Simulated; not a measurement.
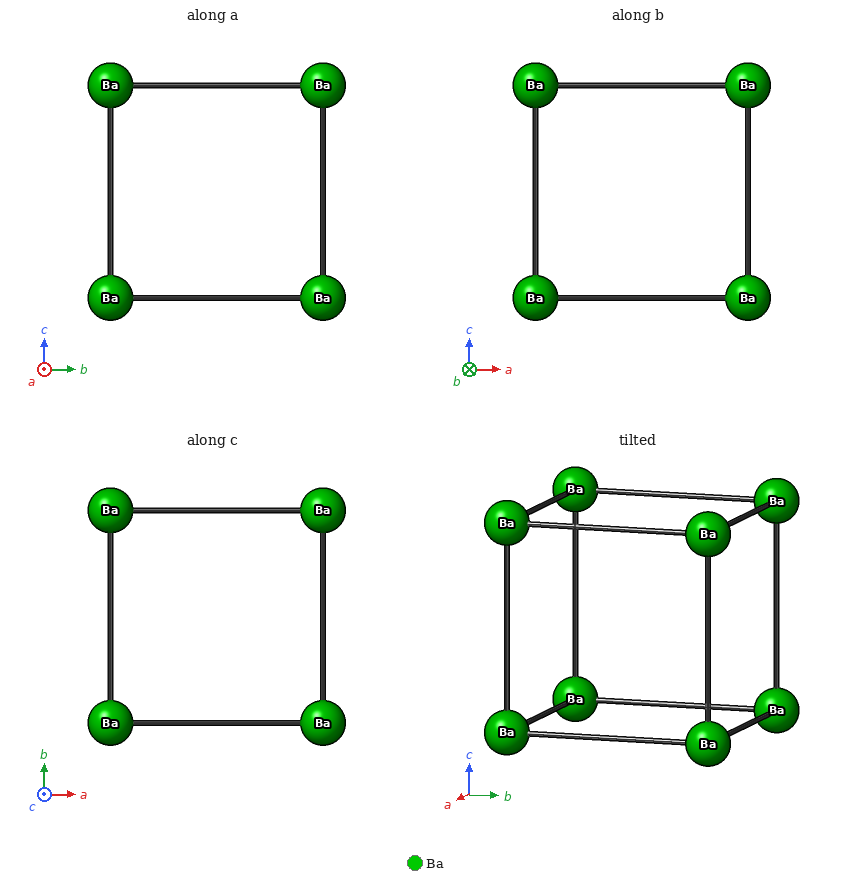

A ball-and-stick rendering, viewed along the a axis, along the b axis, along the c axis and slightly off an axis. Atoms at the boundary of the conventional unit cell (the box) are drawn once for each face, edge or corner they touch.

Lattice parameters: a = 3.9541 Å, b = 3.9541 Å, c = 3.9541 Å, α = 90.000°, β = 90.000°, γ = 90.000°.

**Transcribe the picture into a CIF with its space group and independent sites.**

```cif
data_structure
_symmetry_space_group_name_H-M 'P m -3 m'
_symmetry_Int_Tables_number 221
_cell_length_a 3.9541
_cell_length_b 3.9541
_cell_length_c 3.9541
_cell_angle_alpha 90.000
_cell_angle_beta 90.000
_cell_angle_gamma 90.000
_cell_volume 61.82
loop_
_atom_site_label
_atom_site_type_symbol
_atom_site_symmetry_multiplicity
_atom_site_Wyckoff_symbol
_atom_site_fract_x
_atom_site_fract_y
_atom_site_fract_z
_atom_site_occupancy
Ba1 Ba 1 a 0.0000 0.0000 0.0000 1
```

The model was built from a structure type filled with this element by a generator (whether the element takes this form wasn't checked). Earlier steps of the study may have refined or changed the cell and positions. It went into a calculation with the program.

Timing: the run behind this took 6.2 s of wall time on one thread of Intel Xeon Platinum 8259CL (Skylake/Cascade Lake). Command: `dft run input.yaml --threads 1 --pin off --max-ram 3584MiB --backend cpu --events-out ev --progress --plain --runs-dir out`. The host was shared, and the program was a development build.
